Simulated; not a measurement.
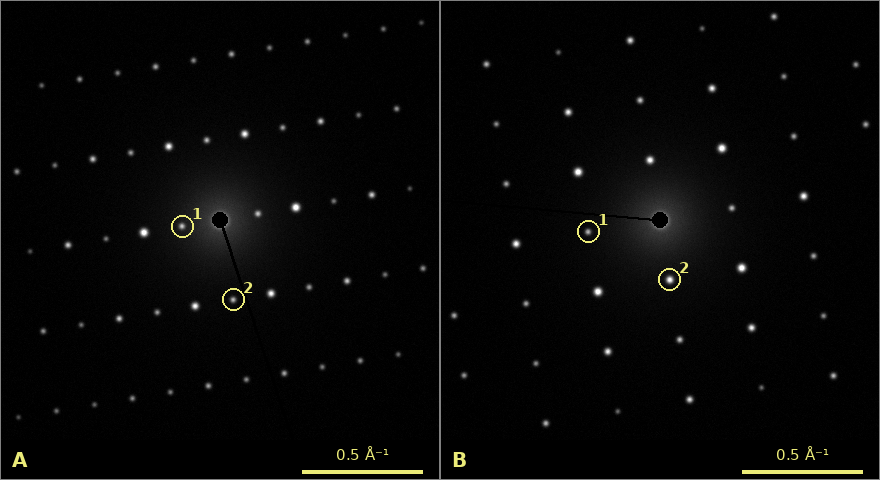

Kinematic electron diffraction patterns (300 kV, B = 0.5 Å², same scale) along [101] of the run's own cell, for the start and the end of one relaxation of BaMg2 with the program, DFT PBE, scalar-relativistic, plane waves, PAW. k mesh 8×8×8. The start is a generated model structure, and the relaxation ends in the nearest stationary point of its symmetry, not necessarily the ground state. Spot 1 is -1 -1 1 and spot 2 is 1 -1 -1 in both.

Start structure:

```
Ba Mg
1.0
    -3.95411    3.95411    3.29140
     3.95411   -3.95411    3.29140
     3.95411    3.95411   -3.29140
Ba Mg
2 4
Direct
  0.25000 0.25000 0.00000
  0.75000 0.75000 0.00000
  0.66700 0.16700 0.83400
  0.16700 0.33300 0.50000
  0.33300 0.83300 0.16600
  0.83300 0.66700 0.50000
```

**Which pattern belongs to the start structure, and which to the relaxed one?**

B is the start: its cell gives d(1) = 3.291 Å, d(2) = 3.954 Å and an angle of 90.0°. A is the relaxed structure, with d(1) = 6.232 Å (+89.3 %), d(2) = 2.966 Å (-25.0 %) and 90.0°.

**Name reflections whose intensity changes strongly on relaxation.**

1 -1 -1 goes from 60 to 15 % of the strongest spot; 1 -3 -1 goes from 42 to 11 % of the strongest spot; 2 -2 -2 goes from 20 to 6 % of the strongest spot.

**Summarise the relaxation behind the change.**

The volume changed by +6.5 % to 36.55 Å³ an atom; with the mean shift removed, the atoms moved by up to 0.06 Å relative to the cell; the space group stayed I4/mcm (No. 140); the free energy fell by 430 meV an atom. Relaxed cell: a = 7.512 Å, b = 7.512 Å, c = 7.512 Å, α = 133.49°, β = 133.49°, γ = 67.88°.

Cost: the PBE cell relaxation behind this (6 atoms in its input) took 17 min of wall time on one thread of Arm Neoverse V1, with a peak memory of 0.73 GiB. Command: `dft run input.yaml --threads 1 --pin off --max-ram 2560MiB --backend cpu --events-out ev --progress --plain --runs-dir out`. The host was shared with other jobs. The program was a development build.
